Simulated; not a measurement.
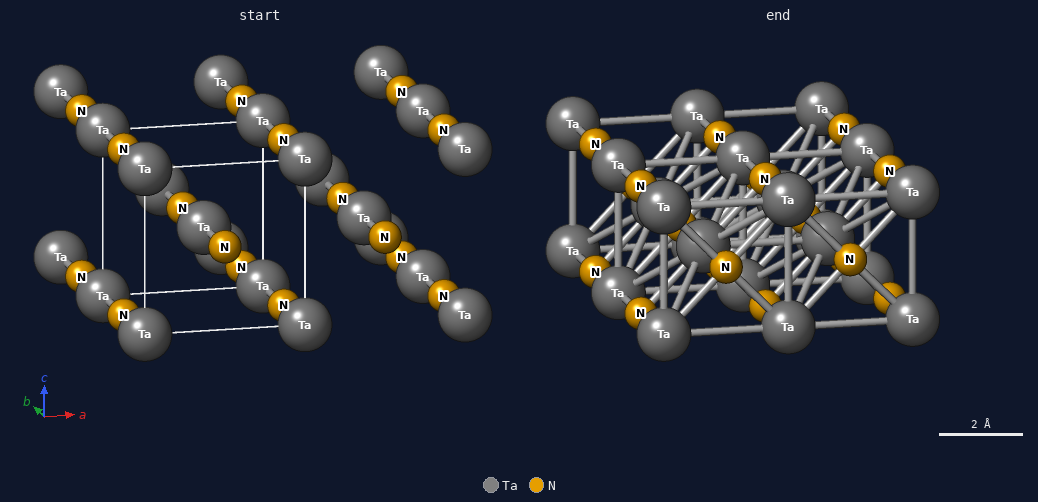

The structure of solid TaN (a generated structure, set up in Immm) (coarse preliminary run) before (left) and after (right) a relaxation, at one scale.

A ball-and-stick model of the conventional cell (2 times the calculation's cell), repeated 2 × 2 × 1 with one cell outlined, seen slightly off an axis. Lengths and directions refer to the drawn axes.

Level of theory: DFT PBE, scalar-relativistic, plane waves, PAW.

Input file:
```yaml
crystal:
  lattice:
    - [-1.99188275, 2.04035094, 2.05310321]
    - [1.99188275, -2.04035094, 2.05310321]
    - [1.99188275, 2.04035094, -2.05310321]
  atoms:
    - { symbol: Ta, position: [0.0, 0.0, 0.0] }
    - { symbol: "N", position: [0.5, 0.0, 0.5] }
basis:
  ecutwfc: 420
kpoints:
  mp_grid: { grid: [6, 6, 6] }
hamiltonian:
  xc: pbe
scf:
  occupations: { method: gaussian, width: 0.1 }
  lower_state_search: "off"
output:
  forces: true
  stress: true
  eigenvalues: true
relax:
  adjacent_minimum: "off"
  f_tol: 0.04
  max_steps: 70
  cell: { stress_tol: 0.4 }
```

Launched with:
```bash
dft run input.yaml --threads 1 --pin off --max-ram 2560MiB --backend cpu --events-out ev --progress --plain --runs-dir out
```

### Describe what moved and what it gained.

No atom moves by more than 0.005 Å relative to the cell. The drawn cell changes as follows: a 3.984 → 3.094 Å (−22.3 %), b 4.081 → 4.418 Å (+8.3 %), c 4.106 → 3.156 Å (−23.1 %); the volume changes by −35.4 %. Among the contacts that change: Ta1–Ta1 4.106 → 3.156 Å, Ta1–Ta1 (another image) 3.984 → 3.094 Å, Ta1–N2 2.861 → 2.210 Å, Ta1–Ta1 (another image) 3.514 → 3.124 Å. New near contacts form, among them: Ta1–N2 (2.86 → 2.21 Å). The space group, which depends on the tolerance, stays Immm (No. 71). The energy falls by 1262 meV per atom in 8 accepted moves (10 points after the start). All forces vanish by symmetry, so only the cell relaxes. The pressure goes from −23.07 to 0.12 GPa. The SCF was repeated twice at an unchanged geometry on a basis and grid sized afresh for the cell, which shifted the energy by 0.8 meV per atom at most.

Run time: a run of the PBE cell relaxation behind this (2 atoms in its input) took 15 s of wall time on one thread of Arm Neoverse V1, with a peak memory of 0.3 GiB. The host was shared, so the time is rough. The program was a development build.
